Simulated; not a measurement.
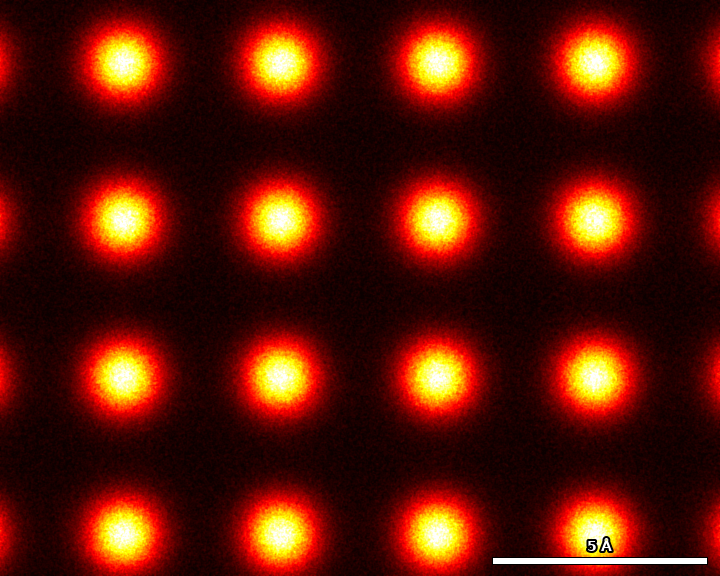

An image along [001] of one of the structures below (computed or model cells, partly hypothetical, each in its standard cell). Simulation: incoherent imaging, intensity Z^1.7 per atom, probe width 1.30 Å, thin sample. The probe carries 25 % of its weight in a tail 2.5 times as wide. Shot noise was added.

A. SrTe
Space group P-6m2 (No. 187). a = 4.544 Å, b = 4.544 Å, c = 4.178 Å, α = 90.00°, β = 90.00°, γ = 120.00°
```
atom  site  symmetry       x       y       z
  Sr    1a      -6m2  0.0000  0.0000  0.0000
  Te    1f      -6m2  0.6667  0.3333  0.5000
```

B. Ga
Space group Cmce (No. 64). a = 4.523 Å, b = 7.661 Å, c = 4.524 Å, α = 90.00°, β = 90.00°, γ = 90.00°
```
atom  site  symmetry       x       y       z
  Ga    8f       m..  0.5000  0.1549  0.5810
```

C. Sn
Space group I4_1/amd:1 (No. 141). a = 5.839 Å, b = 5.839 Å, c = 3.151 Å, α = 90.00°, β = 90.00°, γ = 90.00°
```csv
atom,site,symmetry,x,y,z
Sn,4a,-4m2,0.5000,0.0000,0.7500
```

D. K
Space group Im-3m (No. 229). a = 5.230 Å, b = 5.230 Å, c = 5.230 Å, α = 90.00°, β = 90.00°, γ = 90.00°
```
atom  site  symmetry       x       y       z
   K    2a      m-3m  0.0000  0.0000  0.0000
```

Which of them gives this image?

Answer. D, K. Along [001] the projected cells are A 4.54 × 4.54 Å, 120°; B 2.26 × 3.83 Å, 90°; C 2.92 × 2.92 Å, 90°; D 3.70 × 3.70 Å, 90°. The image repeats as D does.

Structure D: the input geometry of an electronic-structure calculation (not necessarily at equilibrium).

Time and hardware: 3 of the runs behind this took 0.53 to 15 s of wall time each, on 4 threads (processor not recorded). The program was a development build.
